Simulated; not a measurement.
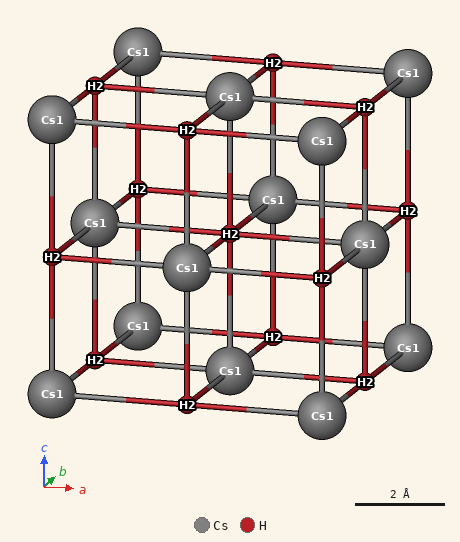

This is a crystal of CsH (built on the rocksalt type) at its r2SCAN-relaxed geometry. Style: ball-and-stick. Shown: the conventional cell (4 times the calculation's cell), slightly off an axis. Lengths and directions refer to the drawn axes.

These are results of DFT, PBE, plane waves, PAW, not measurements. Set-up: plane-wave cutoff 420 eV; k-point mesh 8 × 8 × 8; occupations fermi dirac; smearing width 0.02 eV; no spin polarisation.

Now this is done to it. All lengths are scaled by −1.0 % (volume −3.0 %). The atoms were relaxed with r2SCAN under that strain, and this is a single point on that geometry.

**Predict the response.**

Energy change: +2.4 meV per atom. Pressure: 0.3 GPa before, 0.6 GPa after. All forces vanish by symmetry. Among the bonded contacts that change: Cs–H 3.189 → 3.157 Å. The space group stays Fm-3m (No. 225).

Timing: two timed runs behind this (PBE single point; inputs of 2 atoms) took 1.5 s of wall time each, on 2 threads of Arm Neoverse N1. The hosts were shared, and the program was a development build.
